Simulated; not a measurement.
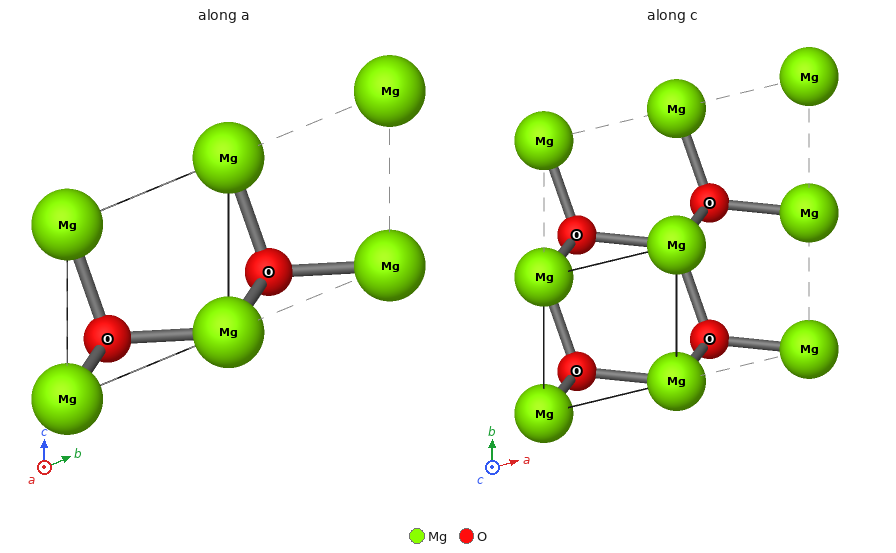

Ball-and-stick representation of a periodic structure, projected along the a axis and along the c axis. The drawing covers 2×2×1 cells, and the solid lines enclose one simulation cell.

The input file of the run:
```yaml
crystal:
  lattice:
    - [0.0, 2.3732858892, 2.1323010193]
    - [2.3732858892, 0.0, 2.1323010193]
    - [2.3732858892, 2.3732858892, 0.0]
  atoms:
    - { symbol: Mg, position: [0.0, 0.0, 0.0] }
    - { symbol: O, position: [0.25, 0.25, 0.25] }
kpoints:
  mp_grid: { grid: [6, 6, 6] }
hamiltonian:
  xc: pbe
scf:
  occupations: { method: fixed }
gw:
  n_empty_bands: 100
  ecut_chi: 150
  qp_bands: [v2, c2]
  qp_kpoints: band_edges
  screening: { model: contour_deformation }
```

Run with G0W0 on PBE, plane waves, PAW and these settings: a 420 eV plane-wave basis, k-mesh 6×6×6, no spin polarisation.

### Does it come out as a metal, or with a gap?

An insulator with a GW gap of 5.49 eV on the k-mesh; by the Kohn–Sham levels that the GW step starts from, with a gap of 3.45 eV, direct.

Its origin is a structure type filled with these elements by a generator (whether the compound takes this form wasn't checked). Earlier steps of the study may have refined or changed the cell and positions. It went into a calculation with the program.

The run behind this (2 atoms in its input) needed 72 s of wall time on 2 threads (processor not recorded). The program was a development build.
